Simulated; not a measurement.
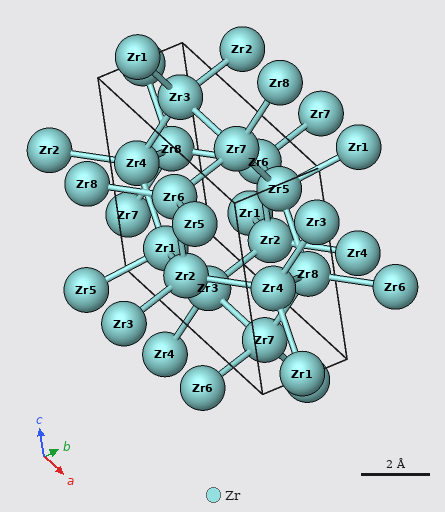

Starting structure of solid Zr (built on the Si_206 type) (coarse preliminary run). Style: ball-and-stick. Shown: the cell of the calculation, slightly off an axis.

Case: Si type (Ia-3, No. 206).

Computed with DFT PBE, scalar-relativistic, plane waves, PAW.

The input:
```yaml
crystal:
  lattice:
    - [-3.7310179368, 3.7310179368, 3.7310179368]
    - [3.7310179368, -3.7310179368, 3.7310179368]
    - [3.7310179368, 3.7310179368, -3.7310179368]
  atoms:
    - { symbol: Zr, position: [0.206, 0.206, 0.206] }
    - { symbol: Zr, position: [0.5, 0.0, 0.294] }
    - { symbol: Zr, position: [0.294, 0.5, 0.0] }
    - { symbol: Zr, position: [0.0, 0.294, 0.5] }
    - { symbol: Zr, position: [0.794, 0.794, 0.794] }
    - { symbol: Zr, position: [0.5, 0.0, 0.706] }
    - { symbol: Zr, position: [0.706, 0.5, 0.0] }
    - { symbol: Zr, position: [0.0, 0.706, 0.5] }
basis:
  ecutwfc: 420
kpoints:
  mp_grid: { grid: [4, 4, 4] }
hamiltonian:
  xc: pbe
scf:
  occupations: { method: gaussian, width: 0.1 }
  lower_state_search: "off"
output:
  forces: true
  stress: true
  eigenvalues: true
relax:
  adjacent_minimum: "off"
  f_tol: 0.04
  max_steps: 70
  cell: { stress_tol: 0.4 }
```

Question: What does the optimiser find from here?

Answer: Over 3 accepted moves (4 points after the start) the energy falls by 287 meV per atom. The largest force component goes from 1.1 to 0.00068 eV/Å. Pressure: 1.58 GPa at the start and 0.01 GPa at the end. At 1 point the geometry stayed and the basis and grid were re-selected for the new cell (energy shift of less than 0.05 meV per atom at most each time). The largest moves relative to the cell, 0.28 Å, are those of 8 atoms (Zr1, Zr2, Zr3, Zr4 and others). Zr6 goes along +c. Cell: a = b = c 6.462 → 6.438 Å (−0.4 %). Volume −1.1 %. Among the contacts that change: Zr1–Zr5 3.800 → 3.219 Å, Zr1–Zr5 (another image) 2.662 → 3.219 Å, Zr1–Zr2 2.679 → 2.628 Å. The space group (tolerance 0.01 Å) goes from Ia-3 (No. 206) to Ia-3d (No. 230).

History of the run:

| step | E − E(0), meV/atom | largest force component, eV/Å | pressure, GPa | volume, Å³/atom | note |
| --- | --- | --- | --- | --- | --- |
| 0 | 0.00 | 1.1015 | 1.58 | 25.969 |  |
| 1 | -259.53 | 0.3585 | -0.26 | 25.899 |  |
| 2 | -285.81 | 0.0486 | 0.66 | 25.387 |  |
| 3 | -286.87 | 0.0007 | 0.01 | 25.679 |  |
| 4 | -286.83 | 0.0007 | 0.01 | 25.679 | same geometry, new basis |

The structure at the end:

```xyz
8
Lattice="-3.7171 3.7171 3.7171 3.7171 -3.7171 3.7171 3.7171 3.7171 -3.7171" Properties=species:S:1:pos:R:3 pbc="T T T"
Zr    0.9294    0.9294    0.9294
Zr   -0.9294    2.7877    0.9294
Zr    0.9294   -0.9294    2.7877
Zr   -0.9294    4.6464    2.7877
Zr    2.7877    2.7877    2.7877
Zr    4.6464    0.9294    2.7877
Zr   -0.9294    0.9294    4.6464
Zr    0.9294    2.7877    4.6464
```

The end point in the same view:

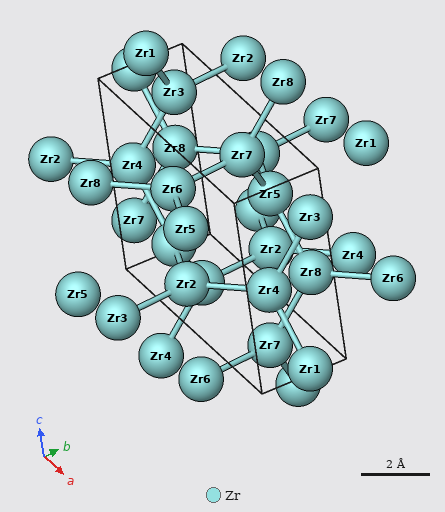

The PBE cell relaxation behind this (8 atoms in its input) took 36 s (wall time) on one thread (processor not recorded). The program was a development build.
